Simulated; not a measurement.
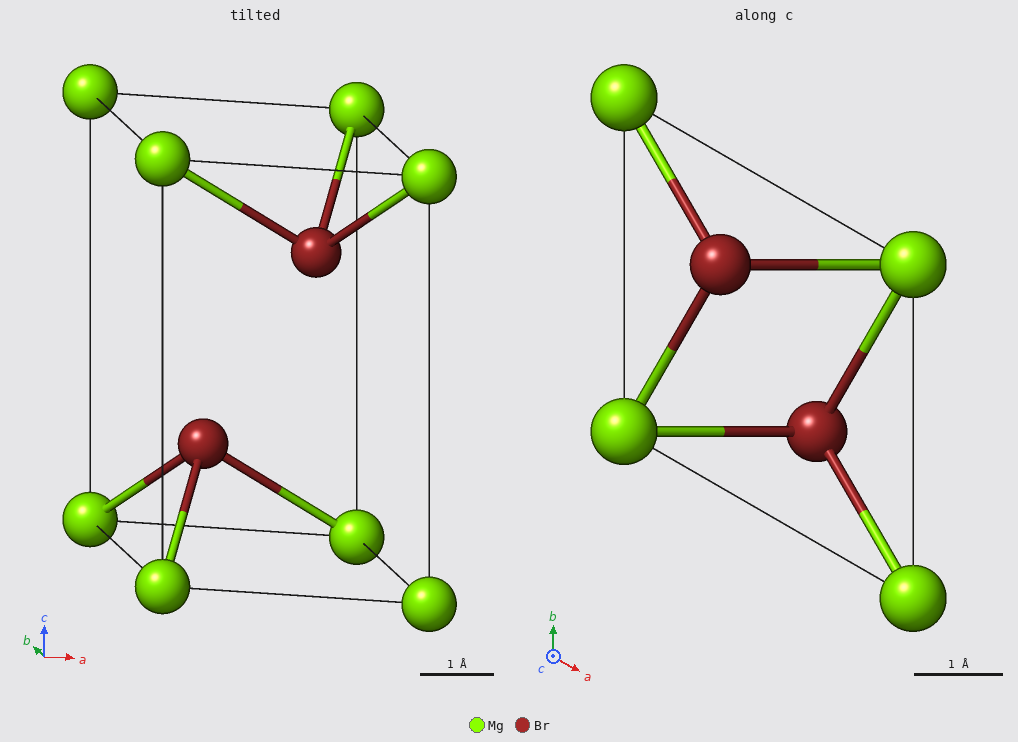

A ball-and-stick rendering, viewed slightly off an axis and along the c axis. The conventional unit cell is drawn as a box.

MgBr2, cadmium iodide (CdI₂, 1T) type, space group P-3m1 (No. 164), a = 3.827 Å, b = 3.827 Å, c = 6.135 Å, α = 90.00°, β = 90.00°, γ = 120.00°. Provenance: a structure type filled with these elements by a generator (whether the compound takes this form wasn't checked). The cell was then strained or its atoms displaced on purpose. It went into a calculation with the program.

This one geometry was computed with an electronic-structure code (DFT, plane waves, PAW) at three levels of theory: r2SCAN, HSE06 and PBE.

**How does the band gap change with the level of theory?**

PBE: a gap of 4.28 eV, direct; r2SCAN: a gap of 5.12 eV, direct; HSE06: a gap of 5.50 eV, direct.

**Collect the results in a table.**

| level | cutoff (eV) | k-mesh of the run's cell | gap (eV) | pressure (GPa) |
| --- | --- | --- | --- | --- |
| r2SCAN | 500 | 12×12×4 | 5.12 | 1.0 |
| HSE06 | 420 | 6×6×4 | 5.50 | 1.1 |
| PBE | 420 | 12×12×4 | 4.28 | 2.1 |

Gaps are taken on the k-mesh, the band path or extra points of each run.

Wall times with 3 atoms in the input: PBE single point, 1.6 s; r2SCAN single point, 3.8 s; HSE06 single point, 30 s. They ran on 4 threads of Arm Neoverse V1. Each time covers all that its run computed. The hosts were shared, so the times are rough. The program was a development build.
